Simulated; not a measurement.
Consider Co.

The calculation's input:

```
crystal:
  lattice:
    - [-1.4094371995, 1.4094371995, 1.4094371995]
    - [1.4094371995, -1.4094371995, 1.4094371995]
    - [1.4094371995, 1.4094371995, -1.4094371995]
  atoms:
    - { symbol: Co, position: [0.0, 0.0, 0.0] }
hamiltonian:
  xc: revpbe
  pseudopotentials:
    kind: paw
    paw:
      Co: "pseudopotentials/Co.paw"
basis:
  ecutwfc: 420
  fft_grid_basis: typed
kpoints:
  mp_grid: { grid: [18, 18, 18], shift: [0, 0, 0] }
magnetization:
  spin_polarized: false
scf:
  occupations: { method: fermi_dirac, width: 0.1 }
  lower_state_search: "off"
output:
  stress: true
  write_density: true
  write_potential: true
  elf: true
  volumetric_format: npy
```

Below, planes, directions and counts refer to the conventional cell (a = 2.82 Å, b = 2.82 Å, c = 2.82 Å, α = 90.00°, β = 90.00°, γ = 90.00°).

Space group Im-3m; set up as Co, bcc; a generated structure, not necessarily the stable one; changed on purpose from its base cell (volume × 1.04); computed pressure about −8 GPa in this cell; computed without spin polarisation.

These are results of an electronic-structure code, DFT, revPBE, plane waves (420 eV) with PAW, scalar-relativistic, not measurements.

Question: What can the converged valence pseudo-density and electron localisation function tell about the bonding?

Answer: Co–Co (2.44 Å): the density is about 0.35 e/Å³ at the midpoint; the ELF is about 0.25 at the midpoint (no localised pair shows between them).

Question: Does the calculation make it a metal, or give it a gap?

Answer: It has no gap at the Fermi level at this level of theory.

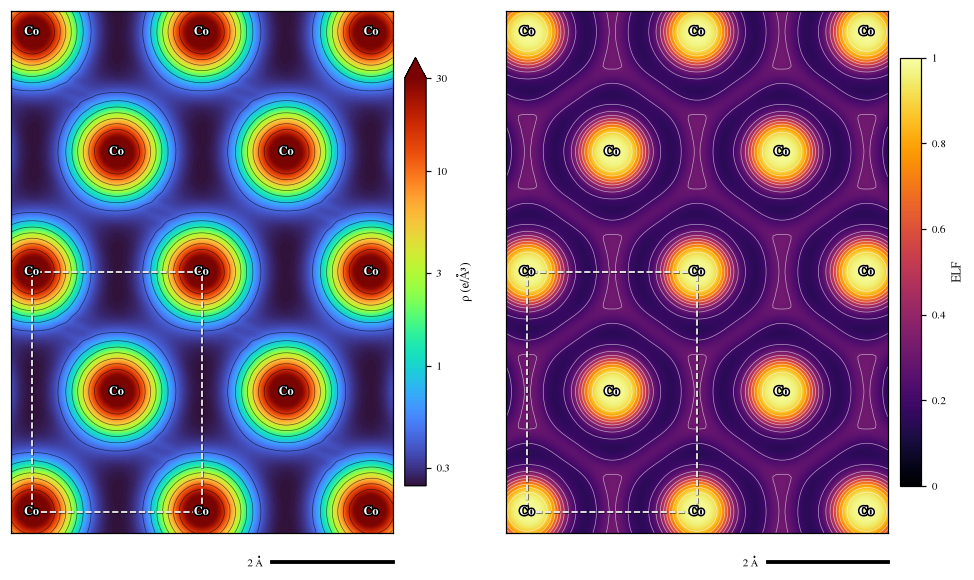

Computed valence pseudo-density and electron localisation function on the (011̄) plane of the conventional cell, in this order. 

Core electrons are frozen (PAW), and the valence fields are smoothed inside the atomic spheres.

The revPBE equation of state behind this took 1.1 s (wall time) on 2 threads of Arm Neoverse V2. The host was shared with other jobs. The program was a development build.
